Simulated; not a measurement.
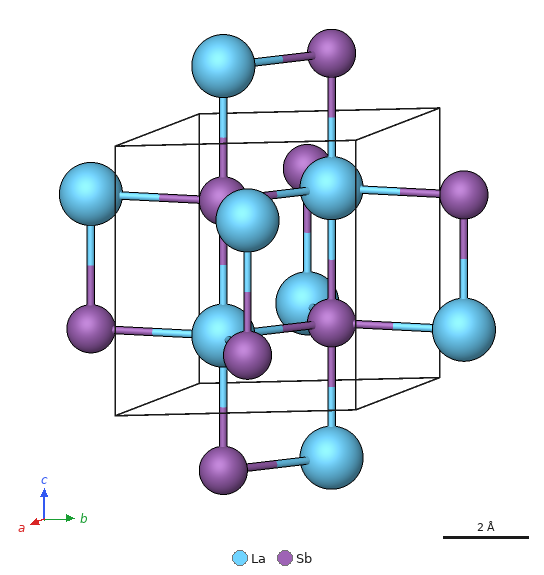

Ball-and-stick representation of a periodic structure, projected slightly off an axis. One conventional unit cell is outlined, and atoms on its boundary appear in each equivalent place. The first bonded neighbours in the surrounding cells are also shown.

LaSb, space group P6_3/mmc (No. 194), a = 5.777 Å, b = 5.777 Å, c = 6.441 Å, α = 90.00°, β = 90.00°, γ = 120.00°. It derives from a structure type filled with these elements by a generator (whether the compound takes this form wasn't checked). The cell was then strained or its atoms displaced on purpose. A calculation with the program used it as input.

This one geometry was computed with an electronic-structure code (DFT, plane waves, PAW) at three levels of theory: r2SCAN, HSE06 and PBE. It was relaxed with r2SCAN and then strained.

How does the band gap change with the level of theory?

Answer. PBE: a gap of 0.08 eV, indirect; HSE06: a gap of 0.21 eV, indirect; r2SCAN: a gap of 0.26 eV, indirect.

Collect the results in a table.

Answer.
| level | cutoff (eV) | k-mesh of the run's cell | gap (eV) | pressure (GPa) |
| --- | --- | --- | --- | --- |
| r2SCAN | 500 | 6×6×4 | 0.26 | -2.0 |
| HSE06 | 420 | 6×6×4 | 0.21 | -2.4 |
| PBE | 420 | 6×6×4 | 0.08 | -1.9 |

Gaps are taken on the k-mesh, the band path or extra points of each run.

Wall time of the runs with 4 atoms in the input: PBE single point, 3 s; r2SCAN single point, 7 s; HSE06 single point, 5.2 min. They ran on 4 threads of Arm Neoverse V1. Launch command: `dft run input.yaml --threads 4 --pin off --max-ram 4608MiB --backend cpu --events-out ev --progress --plain --runs-dir out`. Each time covers all that its run computed. The hosts were shared, so the times are rough. The program was a development build.
